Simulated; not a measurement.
# AlO2: geometry relaxation (part 2 of 2)

The same run, continued: AlO2 (R-3m, 3 atoms in the cell); DFT PBE, scalar-relativistic, plane waves, PAW, no spin polarisation; cutoff 420 eV, 6×6×6 k-mesh, Gaussian smearing of 0.1 eV. The structure was made by a generator, so it may or may not be a known phase.

Geometry of the input (Å; fractional positions):
```
1.3048  0.7533  6.1705
-1.3048  0.7533  6.1705
0.0000  -1.5066  6.1705
Al 0.0000  0.0000  0.0000
O  0.6012  0.6012  0.6012
O  0.3988  0.3988  0.3988
```

### The program's output, continued
```
Crystal: 3 atoms, lattice volume = 29.612 Å³
preconditioner: auto → LDOS  [insulator: Δε(μ)=0.174 eV  Ē_g=17.345 eV  σ=0.100 eV  W_gap=0.61  n_scr=2 (ndim 8)  ℏωp=26.4 eV  f_vac=0.018  D(μ)=1.27/eV (n_scr^D=14)  ε∞_Penn≈3.3  β→1.0]
SCF 18 converged in 3 iterations: F = -1673.531902 eV  dr2 = 2.20e-7
relax step  18: F+E_penalty+E_count = -1673.53190185 eV  Δ(F+E_penalty+E_count) = +2.440e-4 eV  max|allowed force component| = 2.968e-4 eV/Å  Δτ_max = 0.0011 Å  P = -0.036 GPa  Ω = 29.612 Å³  energy of the carried Pulay correction = -2.064e-3 eV  (3 SCF iters, dr2 threshold 3.00e-7 eV, accepted)
iter 1 solved again at ethr=6.08e-8 eV; its pass at ethr=3.10e-3 eV (dr2=9.12e-6 eV) is discarded
SCF iter   1: F=—  HF=-1673.534290 eV  |F-HF|=—  |Δ(HF+E_count)|=         —  Δρ=2.00e-4  dr2=1.07e-6  ethr=6.08e-8  ⟨swp⟩=3.1  Hψ=3458  notcnv=0
preconditioner: auto → LDOS  [insulator: Δε(μ)=0.174 eV  Ē_g=17.345 eV  σ=0.100 eV  W_gap=0.61  n_scr=2 (ndim 8)  ℏωp=26.4 eV  f_vac=0.017  D(μ)=1.27/eV (n_scr^D=14)  ε∞_Penn≈3.3  β→1.0]
SCF iter   2: F=—  HF=-1673.534281 eV  |F-HF|=—  |Δ(HF+E_count)|=   9.38e-6  Δρ=2.27e-5  dr2=6.43e-8  ethr=7.11e-9  ⟨swp⟩=2.0  Hψ=625  notcnv=0
SCF iter   3: F=—  HF=-1673.534281 eV  |F-HF|=—  |Δ(HF+E_count)|=   9.37e-9  Δρ=6.55e-6  dr2=4.88e-9  ethr=4.29e-10  ⟨swp⟩=2.1  Hψ=585  notcnv=0
SCF iter   4: F=-1673.534281 eV  HF=-1673.534281 eV  |F-HF|=1.34e-10  |Δ(HF+E_count)|=  6.69e-10  Δρ=1.15e-6  dr2=2.54e-10  ethr=1.28e-11  ⟨swp⟩=5.2  Hψ=1624  notcnv=0
SCF 19 converged in 4 iterations: F = -1673.534281 eV  dr2 = 2.54e-10
relax step  19: F+E_penalty+E_count = -1673.53428054 eV  Δ(F+E_penalty+E_count) = -2.379e-3 eV  max|allowed force component| = 1.067e-4 eV/Å  Δτ_max = 0.0000 Å  P = +0.100 GPa  Ω = 29.612 Å³  stress off target by 1.33e-1 GPa  SCF on the basis re-selected at this cell (its energy is not comparable with the rows above)  (4 SCF iters)
```

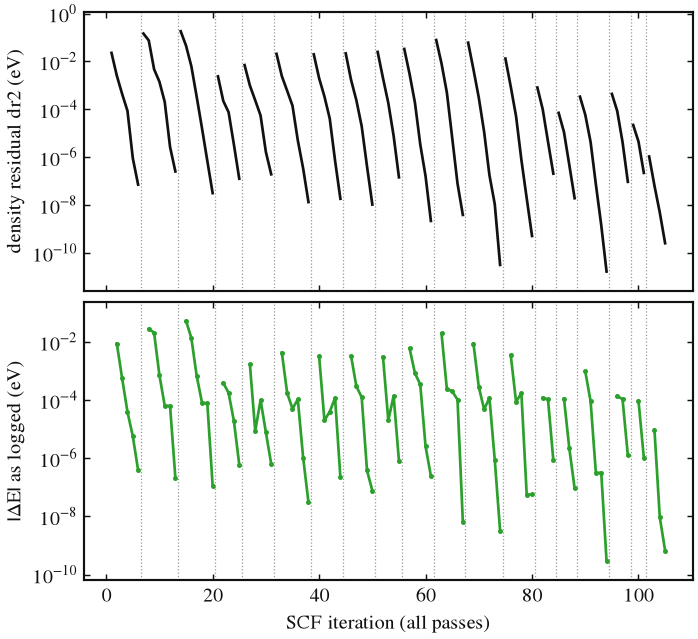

Figure 1. Convergence of the self-consistent field: density residual dr2 and size of the energy change against the SCF iteration. The dotted lines part the SCF passes of the relaxation: geometry steps, rejected trials and re-solves on a re-selected basis. The 19 passes take 3 to 7 iterations each, 105 in all.

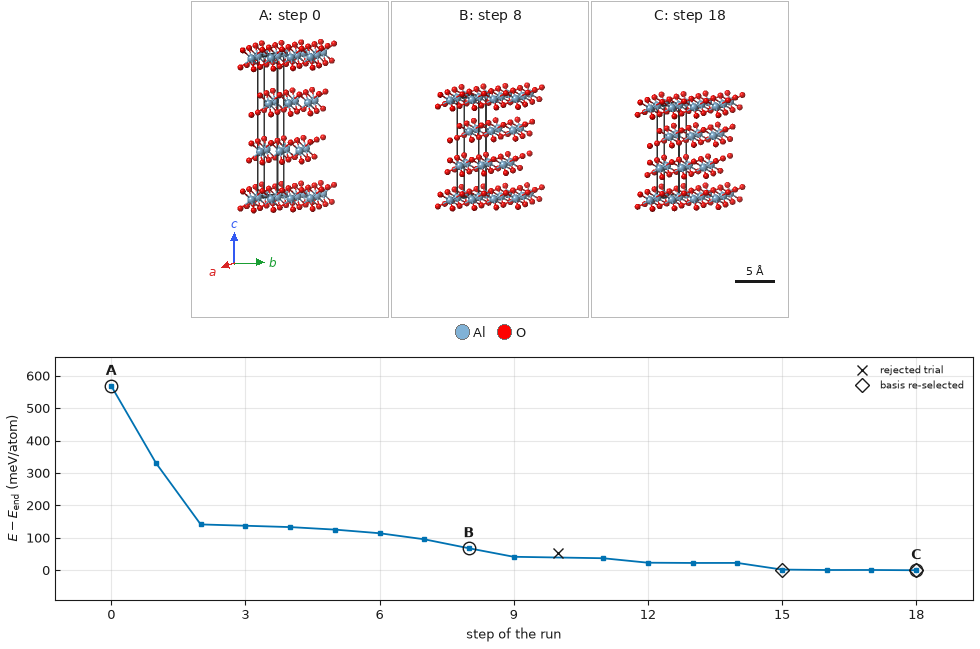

Figure 2. Frames of the relaxation (ball-and-stick view of the cell 3 times as large as that of the calculation, set on its symmetry axes, repeated 2 × 3 × 1, with bonded neighbours outside it, seen slightly off an axis) above the curves, on which the letters mark them (the first geometry is step 0 here and step 1 in the log).

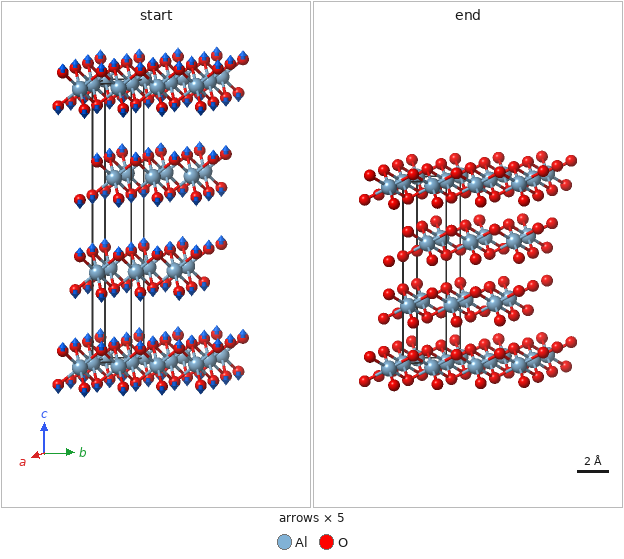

Figure 3. Before (left) and after (right) the relaxation, at one scale (ball-and-stick view of the cell 3 times as large as that of the calculation, set on its symmetry axes, repeated 2 × 3 × 1, with bonded neighbours outside it, seen slightly off an axis). The blue arrows give the displacements (without the part carried along by the change of the cell), magnified 5 times. The largest moves relative to the cell, 0.12 Å, are those of O2 and O3. Al stays in place. The volume changes by −18.6 %, with a = b 2.610 → 2.917 Å (+11.8 %), c 18.511 → 12.057 Å (−34.9 %). Among the contacts that change: Al1–O2 1.933 → 1.915 Å. Among the angles that change: Al1–O2–Al1 84.9° → 99.2°, O2–Al1–O3 95.1° → 80.8°, O2–Al1–O2 84.9° → 99.2°. The space group stays R-3m (No. 166). Over 16 geometry steps the energy falls by 568 meV per atom. Largest force component: 2 eV/Å at the start, 0.00011 eV/Å at the end. The pressure goes from 4.73 to 0.10 GPa. The line search rejected the trial step at point 10 (counted from 0) and went back. 1 further SCF at an unchanged geometry re-selected the plane-wave basis for the new cell. The energy change given includes the shifts at the re-selections in mid-walk, which come without any move. A last SCF at the same geometry on a re-selected plane-wave basis shifts the energy by −0.8 meV per atom. (Atoms are counted from 1 in the order of the input.)

```
basis re-selected at this cell: Δ(F+E_penalty+E_count) = -2.379e-3 eV, ΔP = +0.136 GPa vs the last step (what re-selecting the basis moved, of the pressure what is left beyond the Pulay correction that the steps carried, after the strain that the cell walked since its last selection, with what the two solves' SCF thresholds leave and, on support functions, any second-order correction that the steps lacked; it is no measure of the basis error at this ecutwfc). This SCF's stress stands 1.33e-1 GPa from its target on what of the cell is left free (relax.cell.stress_tol is 4.00e-1 GPa) and its largest allowed force component is 1.07e-4 eV/Å (relax.f_tol is 4.00e-2 eV/Å): within both
SCF converged after 4 iterations
Free energy (F): -1673.534281 eV
Harris-Foulkes:  -1673.534281 eV  (|F-HF|=1.34e-10)
Internal energy: -1673.527910 eV  (E = F + TS)
E sigma→0 (E₀):  -1673.531095 eV
Entropy (-TS):   -0.006371 eV (-2.124 meV/atom)
Fermi energy:    5.547907 eV
--- Per-component energies (eV) ---
  E_band       = -20.244531
  E_kinetic    = 377.220909
  E_local      = -726.128341  (includes V_loc(G=0)·N_el)
  E_nonlocal   = 105.403155
  E_hartree    = 258.150764
  E_xc         = -188.225132
  E_vxc        = -218.506377  (∫ρ·V_xc dr)
  E_paw        = -783.062646  (= ΣΔE_a)
  E_vpaw       = -74.540672  (= ΣTr[D̂ρ^β])
  E_aug_tail   = 0.004813  (compensation charges beyond the density's cutoff)
  E_ewald      = -716.891432
  E_smearing   = -0.006371  (= −TS)
  E_closure    = -0.000000  (closes the sum)
  Σ components = -1673.534281   (vs F -1673.534281, Δ=0.00e0)
--- Forces (eV/Å), atoms counted from 1 ---
  atom   1  Al    -0.00000000    -0.00000000     0.00000000
  atom   2  O     -0.00000000    -0.00000000     0.00010669
  atom   3  O      0.00000000     0.00000000    -0.00010669
  max |Σ_I F_I| component: 1.36e-20 eV/Å
--- Stress (GPa, compression-positive) ---
        0.133123       0.000000       0.000000
        0.000000       0.133123       0.000000
        0.000000       0.000000       0.034562
  P = ⅓ Tr σ = 0.1003 GPa (1.003 kbar)
--- Band table (eV; the first three rows and the last of 32) ---
  k-point 0: bands = ["-13.9762", "-10.8053", "0.1041", "3.6175", "3.6175", "4.2573", "4.2573", "6.1929", "11.3525", "15.1597", "20.7718", "20.7718"]
  k-point 1: bands = ["-13.6611", "-10.7959", "0.3278", "2.3381", "3.3128", "3.5234", "4.2054", "6.3008", "12.7082", "16.0279", "19.1783", "20.2193"]
  k-point 2: bands = ["-12.8869", "-10.8672", "0.1576", "0.6541", "2.8411", "3.0459", "4.0009", "5.9949", "14.6600", "16.1005", "18.5359", "19.2573"]
  k-point 31: bands = ["-13.4129", "-11.7674", "3.0479", "3.1521", "3.2541", "3.2541", "4.6843", "4.6843", "13.0336", "13.6013", "20.3598", "20.3598"]
--- Relaxed structure (17 steps of the walk, 16 accepted, 2 SCFs on fresh bases) ---
  F+E_penalty+E_count = -1673.53428054 eV   max|allowed force component| = 1.067e-4 eV/Å   (the final SCF, on the basis selected at the relaxed cell)
  cell:  # Å, volume = 29.6119 Å³
    - [1.4583826105465991, 0.841997591694965, 4.019133096759582]
    - [-1.4583826105465991, 0.841997591694965, 4.019133096759582]
    - [-3.387342323894968e-33, -1.6839951866466805, 4.019133096077301]
  atoms:
    - { symbol: Al, position: [4.373187645982591e-19, 4.3731876459826035e-19, 4.373187626107503e-19] }
    - { symbol: O, position: [0.5909964445507528, 0.5909964445507528, 0.590996444550753] }
    - { symbol: O, position: [0.40900355544924705, 0.40900355544924705, 0.40900355544924716] }
```

### Trajectory as extended XYZ (Å, eV, eV/Å), 19 frames, from step=1 to step=19
```
3
Lattice="1.3048 0.7533 6.1705 -1.3048 0.7533 6.1705 0.0000 -1.5066 6.1705" Properties=species:S:1:pos:R:3:forces:R:3 step=1 energy=-1671.82883 pressure_GPa=4.73
Al    0.0000    0.0000    0.0000    0.0000   0.0000   0.0000
O     0.0000    0.0000   11.1298    0.0000   0.0000   2.0339
O     0.0000    0.0000    7.3816    0.0000   0.0000  -2.0339
3
Lattice="1.3684 0.7901 6.0811 -1.3684 0.7901 6.0811 0.0000 -1.5801 6.0811" Properties=species:S:1:pos:R:3:forces:R:3 step=2 energy=-1672.54213 pressure_GPa=-1.01
Al    0.0000    0.0000    0.0000    0.0000   0.0000   0.0000
O     0.0000    0.0000   11.0609    0.0000   0.0000   2.0961
O     0.0000    0.0000    7.1823    0.0000   0.0000  -2.0961
3
Lattice="1.4321 0.8268 5.8875 -1.4321 0.8268 5.8875 0.0000 -1.6537 5.8875" Properties=species:S:1:pos:R:3:forces:R:3 step=3 energy=-1673.11019 pressure_GPa=0.49
Al    0.0000    0.0000    0.0000    0.0000   0.0000   0.0000
O     0.0000    0.0000   10.8572    0.0000   0.0000   0.2367
O     0.0000    0.0000    6.8055    0.0000   0.0000  -0.2367
3
Lattice="1.4441 0.8338 5.7478 -1.4441 0.8338 5.7478 0.0000 -1.6675 5.7478" Properties=species:S:1:pos:R:3:forces:R:3 step=4 energy=-1673.12241 pressure_GPa=0.16
Al    0.0000    0.0000    0.0000    0.0000   0.0000   0.0000
O     0.0000    0.0000   10.6035    0.0000   0.0000  -0.1899
O     0.0000    0.0000    6.6397    0.0000   0.0000   0.1899
3
Lattice="1.4441 0.8337 5.5755 -1.4441 0.8337 5.5755 0.0000 -1.6675 5.5755" Properties=species:S:1:pos:R:3:forces:R:3 step=5 energy=-1673.13492 pressure_GPa=0.05
Al    0.0000    0.0000    0.0000    0.0000   0.0000   0.0000
O     0.0000    0.0000   10.2554    0.0000   0.0000  -0.1186
O     0.0000    0.0000    6.4712    0.0000   0.0000   0.1186
3
Lattice="1.4450 0.8343 5.2684 -1.4450 0.8343 5.2684 0.0000 -1.6686 5.2684" Properties=species:S:1:pos:R:3:forces:R:3 step=6 energy=-1673.15820 pressure_GPa=0.11
Al    0.0000    0.0000    0.0000    0.0000   0.0000   0.0000
O     0.0000    0.0000    9.6413    0.0000   0.0000  -0.1423
O     0.0000    0.0000    6.1638    0.0000   0.0000   0.1423
3
Lattice="1.4464 0.8351 4.9669 -1.4464 0.8351 4.9669 0.0000 -1.6702 4.9669" Properties=species:S:1:pos:R:3:forces:R:3 step=7 energy=-1673.19177 pressure_GPa=0.50
Al    0.0000    0.0000    0.0000    0.0000   0.0000   0.0000
O     0.0000    0.0000    9.0443    0.0000   0.0000  -0.3281
O     0.0000    0.0000    5.8565    0.0000   0.0000   0.3281
3
Lattice="1.4478 0.8359 4.6660 -1.4478 0.8359 4.6660 0.0000 -1.6718 4.6660" Properties=species:S:1:pos:R:3:forces:R:3 step=8 energy=-1673.24789 pressure_GPa=1.03
Al    0.0000    0.0000    0.0000    0.0000   0.0000   0.0000
O     0.0000    0.0000    8.4491    0.0000   0.0000  -0.5891
O     0.0000    0.0000    5.5489    0.0000   0.0000   0.5891
3
Lattice="1.4497 0.8370 4.3645 -1.4497 0.8370 4.3645 0.0000 -1.6739 4.3645" Properties=species:S:1:pos:R:3:forces:R:3 step=9 energy=-1673.33090 pressure_GPa=1.76
Al    0.0000    0.0000    0.0000    0.0000   0.0000   0.0000
O     0.0000    0.0000    7.8530    0.0000   0.0000  -0.8804
O     0.0000    0.0000    5.2405    0.0000   0.0000   0.8804
3
Lattice="1.4516 0.8381 4.0620 -1.4516 0.8381 4.0620 0.0000 -1.6762 4.0620" Properties=species:S:1:pos:R:3:forces:R:3 step=10 energy=-1673.40980 pressure_GPa=3.88
Al    0.0000    0.0000    0.0000    0.0000   0.0000   0.0000
O     0.0000    0.0000    7.2556    0.0000   0.0000  -1.0585
O     0.0000    0.0000    4.9304    0.0000   0.0000   1.0585
3
Lattice="1.4524 0.8385 3.9093 -1.4524 0.8385 3.9093 0.0000 -1.6771 3.9093" Properties=species:S:1:pos:R:3:forces:R:3 step=11 energy=-1673.37232 pressure_GPa=-2.53 accepted=F
Al    0.0000    0.0000    0.0000    0.0000   0.0000   0.0000
O     0.0000    0.0000    6.8613    0.0000   0.0000   1.3759
O     0.0000    0.0000    4.8665    0.0000   0.0000  -1.3759
3
Lattice="1.4485 0.8363 4.2058 -1.4485 0.8363 4.2058 0.0000 -1.6726 4.2058" Properties=species:S:1:pos:R:3:forces:R:3 step=12 energy=-1673.42319 pressure_GPa=-5.02
Al    0.0000    0.0000    0.0000    0.0000   0.0000   0.0000
O     0.0000    0.0000    7.4678    0.0000   0.0000   0.3704
O     0.0000    0.0000    5.1496    0.0000   0.0000  -0.3704
3
Lattice="1.4472 0.8355 4.0590 -1.4472 0.8355 4.0590 0.0000 -1.6711 4.0590" Properties=species:S:1:pos:R:3:forces:R:3 step=13 energy=-1673.46462 pressure_GPa=-0.39
Al    0.0000    0.0000    0.0000    0.0000   0.0000   0.0000
O     0.0000    0.0000    7.2004    0.0000   0.0000  -0.0538
O     0.0000    0.0000    4.9765    0.0000   0.0000   0.0538
3
Lattice="1.4463 0.8350 4.0249 -1.4463 0.8350 4.0249 0.0000 -1.6700 4.0249" Properties=species:S:1:pos:R:3:forces:R:3 step=14 energy=-1673.46685 pressure_GPa=0.28
Al    0.0000    0.0000    0.0000    0.0000   0.0000   0.0000
O     0.0000    0.0000    7.1312    0.0000   0.0000   0.0100
O     0.0000    0.0000    4.9435    0.0000   0.0000  -0.0100
3
Lattice="1.4466 0.8352 4.0352 -1.4466 0.8352 4.0352 0.0000 -1.6704 4.0352" Properties=species:S:1:pos:R:3:forces:R:3 step=15 energy=-1673.46654 pressure_GPa=-0.00
Al    0.0000    0.0000    0.0000    0.0000   0.0000   0.0000
O     0.0000    0.0000    7.1516    0.0000   0.0000   0.0005
O     0.0000    0.0000    4.9540    0.0000   0.0000  -0.0005
3
Lattice="1.4466 0.8352 4.0352 -1.4466 0.8352 4.0352 0.0000 -1.6704 4.0352" Properties=species:S:1:pos:R:3:forces:R:3 step=16 energy=-1673.52816 pressure_GPa=2.40
Al    0.0000    0.0000    0.0000    0.0000   0.0000   0.0000
O     0.0000    0.0000    7.1516    0.0000   0.0000  -0.0104
O     0.0000    0.0000    4.9540    0.0000   0.0000   0.0104
3
Lattice="1.4565 0.8409 4.0205 -1.4565 0.8409 4.0205 0.0000 -1.6818 4.0205" Properties=species:S:1:pos:R:3:forces:R:3 step=17 energy=-1673.53215 pressure_GPa=0.36
Al    0.0000    0.0000    0.0000    0.0000   0.0000   0.0000
O     0.0000    0.0000    7.1276    0.0000   0.0000   0.0012
O     0.0000    0.0000    4.9339    0.0000   0.0000  -0.0012
3
Lattice="1.4584 0.8420 4.0191 -1.4584 0.8420 4.0191 0.0000 -1.6840 4.0191" Properties=species:S:1:pos:R:3:forces:R:3 step=18 energy=-1673.53190 pressure_GPa=-0.04
Al    0.0000    0.0000    0.0000    0.0000   0.0000   0.0000
O     0.0000    0.0000    7.1259    0.0000   0.0000   0.0003
O     0.0000    0.0000    4.9315    0.0000   0.0000  -0.0003
3
Lattice="1.4584 0.8420 4.0191 -1.4584 0.8420 4.0191 0.0000 -1.6840 4.0191" Properties=species:S:1:pos:R:3:forces:R:3 step=19 energy=-1673.53428 pressure_GPa=0.10
Al    0.0000    0.0000    0.0000    0.0000   0.0000   0.0000
O     0.0000    0.0000    7.1259    0.0000   0.0000   0.0001
O     0.0000    0.0000    4.9315    0.0000   0.0000  -0.0001
```

### Summary

| quantity | value |
| --- | --- |
| outcome | converged |
| space group (tolerance 0.01 Å) | R-3m (166) |
| electrons treated | 15 |
| free energy | −1673.5343 eV |
| Fermi energy | 5.548 eV |
| gap on the k-point mesh | none (metallic) |
| pressure | 0.10 GPa |
| final volume | 29.61 Å³ |
| largest force (length of the vector) at the end | under 0.001 eV/Å |
| final cell | a = 4.358 Å, b = 4.358 Å, c = 4.358 Å, α = 39.11°, β = 39.11°, γ = 39.11° |
| hardware | 1 thread of Arm Neoverse V1, 24 GiB of memory available, shared host |
| wall time | 24 s |
| peak memory | 0.28 GiB |

### Remarks

The cell holds an odd number of electrons but the run has no spin polarisation.
